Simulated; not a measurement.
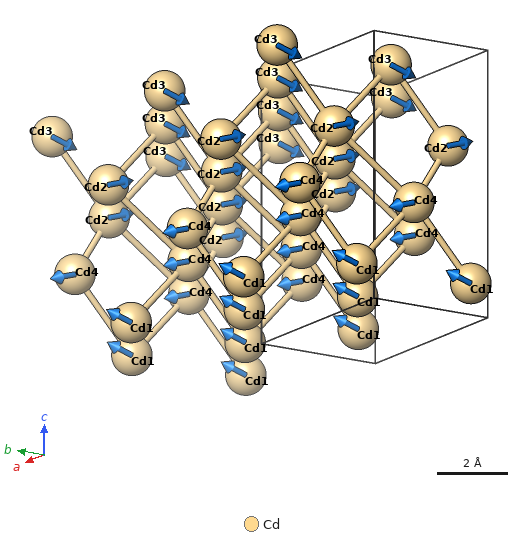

This is a relaxation of a crystal of Cd (built on the iodine_64 type) (coarse preliminary run). The starting structure is drawn; blue arrows show the displacements (the part carried along by the change of the cell is left out), magnified 3 times.

Style: ball-and-stick. Shown: the conventional cell (2 times the calculation's cell), repeated 2 × 2 × 1 with one cell outlined, from a free direction. Lengths and directions refer to the drawn axes.

Case: iodine type (Cmce, No. 64).

Method: DFT PBE, scalar-relativistic, plane waves, PAW. Settings: plane-wave cutoff 420 eV; k-point mesh 6 × 6 × 2; occupations gaussian; smearing width 0.1 eV; no spin polarisation; cell and atoms relaxed; force threshold 0.04 eV/Å; at most 70 steps.

Q: What happened in the run?

A: After 19 accepted moves (22 points after the start) the energy has fallen by 924 meV per atom. The largest force component goes from 6.2 to 0.00092 eV/Å. The pressure goes from 21.34 to 0.00 GPa. At 3 points the geometry stayed and the basis and grid were re-selected for the new cell (energy shift of 2.4 meV per atom at most each time). The largest moves relative to the cell, 0.30 Å, are those of Cd1, Cd2, Cd3 and Cd4. Cd3 goes roughly along −b. The drawn cell changes as follows: a 5.882 → 5.914 Å (+0.5 %), b 3.888 → 2.885 Å (−25.8 %), c 7.929 → 11.231 Å (+41.6 %); the volume changes by +5.7 %. Near-neighbour distances that change, for instance: Cd1–Cd1 3.888 → 2.885 Å, Cd1–Cd3 2.192 → 3.157 Å, Cd1–Cd4 2.868 → 3.157 Å, Cd1–Cd3 (another image) 3.294 → 3.156 Å. Bond angles that change, for instance: Cd3–Cd1–Cd4 81.6° → 125.6°, Cd3–Cd1–Cd4 105.2° → 125.6°, Cd3–Cd1–Cd4 167.0° → 180.0°. The space group (tolerance 0.01 Å) goes from Cmce (No. 64) to Fmmm (No. 69). The run took about 2.1 core-minutes on a shared host.

Limits of the set-up: the k-point mesh may be coarse for a cell with partly filled bands.
